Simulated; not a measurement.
Consider CH2F4.

Input file:

```
crystal:
  periodic: [false, false, false]
  atoms:
    - { symbol: F, position_ang: [0.0405, -0.1081, -3.1444] }
    - { symbol: H, position_ang: [-0.1305, 0.1089, -2.2533] }
    - { symbol: F, position_ang: [-1.0629, -0.5851, 1.5224] }
    - { symbol: C, position_ang: [0.0289, 0.0449, 1.1209] }
    - { symbol: F, position_ang: [1.056, -0.786, 1.1954] }
    - { symbol: F, position_ang: [-0.1407, 0.3751, -0.1651] }
    - { symbol: H, position_ang: [0.2088, 0.9504, 1.7241] }
basis:
  gaussian: { orbitals: def2-SVP }
hamiltonian:
  xc: b3lyp
relax:
  f_tol: 0.02
  max_steps: 40
output:
  orbitals: {}
```

Command:

```sh
dft run input.yaml --threads 1 --pin off --max-ram 2048MiB --backend cpu --events-out ev --progress --plain --runs-dir out
```

The fields are those of the relaxed geometry.

At this geometry the atoms fall into two loosely joined parts.

The calculation used RKS B3LYP/def2-SVP.

### What will maps of the electron density and electron localisation function show?

F–H (0.93 Å): the density is about 4.6 e/Å³ at the midpoint; the ELF climbs to about 1 towards the hydrogen, as it does in any bond to H: an ordinary covalent bond to hydrogen.
C–H (1.10 Å): the density is about 2.2 e/Å³ at the midpoint; the ELF climbs to about 1 towards the hydrogen (a covalent bond by its length).

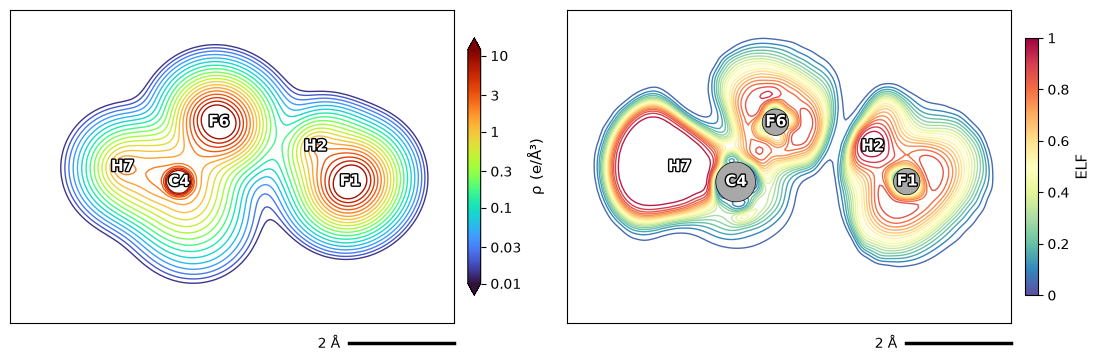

Computed electron density and electron localisation function on the plane of atoms F6, C4 and H7, in this order. Grey discs cover the atomic cores in the ELF map. 

Cost: the B3LYP/def2-SVP relaxation behind this (7 atoms in its input) took 32 s of wall time on one thread of Intel Xeon 6975P-C (Granite Rapids). The host was shared with other jobs. The program was a development build.
